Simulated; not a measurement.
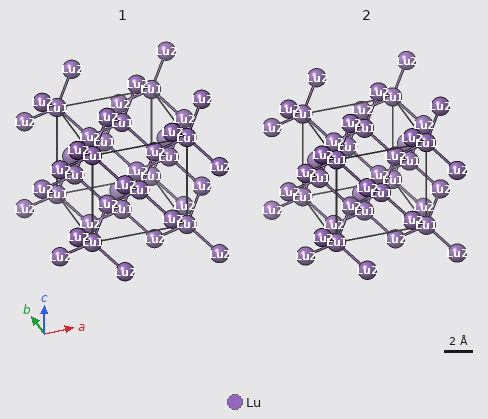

Two geometries of a crystal of Lu (a generated structure, set up in Fd-3m) (coarse preliminary run), drawn at one scale. One is the start of a relaxation, the other its converged end. The picture is a ball-and-stick view of the conventional cell (4 times the calculation's cell), seen from a free direction. Lengths and directions refer to the drawn axes.

Level of theory: DFT PBE, scalar-relativistic, plane waves, PAW. Set-up: plane-wave cutoff 420 eV; k-point mesh 4 × 4 × 4; occupations gaussian; smearing width 0.1 eV; no spin polarisation; cell and atoms relaxed; force threshold 0.04 eV/Å; at most 70 steps.

Question: Which one is relaxed?

Answer: Structure 1 is the relaxed one. Over 2 accepted moves (3 points after the start) the energy falls by 47.7 meV per atom. All forces vanish by symmetry, so only the cell relaxes. Pressure: 2.26 GPa at the start and −0.11 GPa at the end. The SCF was repeated once at an unchanged geometry on a basis and grid sized afresh for the cell, which shifted the energy by 1.7 meV per atom at most. The atoms keep their places relative to the cell (all moves are under 0.005 Å). Cell: a = b = c 7.045 → 7.407 Å (+5.1 %). Volume +16.2 %. Near-neighbour distances that change, for instance: Lu1–Lu2 3.051 → 3.207 Å. The space group stays Fd-3m (No. 227). Cost: 16 s on 1 thread of Intel(R) Xeon(R) Processor @ 2.50GHz (Skylake/Cascade Lake), on a shared host, peak memory 0.37 GiB.
